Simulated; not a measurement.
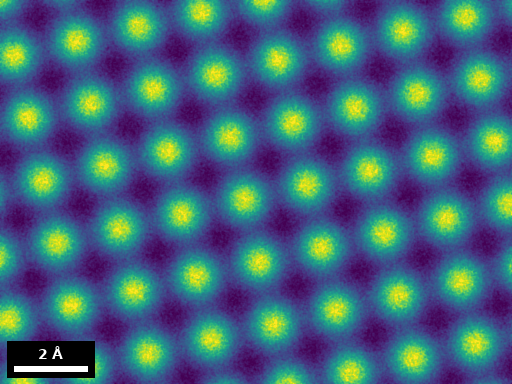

HAADF-like image of C (Pm-3m, No. 221) along [001]. Simulation: incoherent imaging, intensity Z^1.8 per atom, probe width 1.06 Å, thin sample. The probe carries 15 % of its weight in a tail 2.5 times as wide. Shot noise was added. Atomic positions: the end point of a relaxation with the program, DFT, PBEsol, plane waves (420 eV) with PAW, scalar-relativistic; the starting structure was generated, so it need not be a known form of this composition.

Describe what the image shows.

Answer. The columns repeat on a square net with a repeat of 1.75 Å (plane group p4mm). All columns are alike (C). The shortest distance between visible columns is 1.75 Å in projection. Along the beam the structure repeats every 1.75 Å (by the cell; the image doesn't show it).

Timing: the PBEsol relaxation behind this took 5.4 s on 2 threads of Arm Neoverse N1. The host was shared with other jobs. The program was a development build.
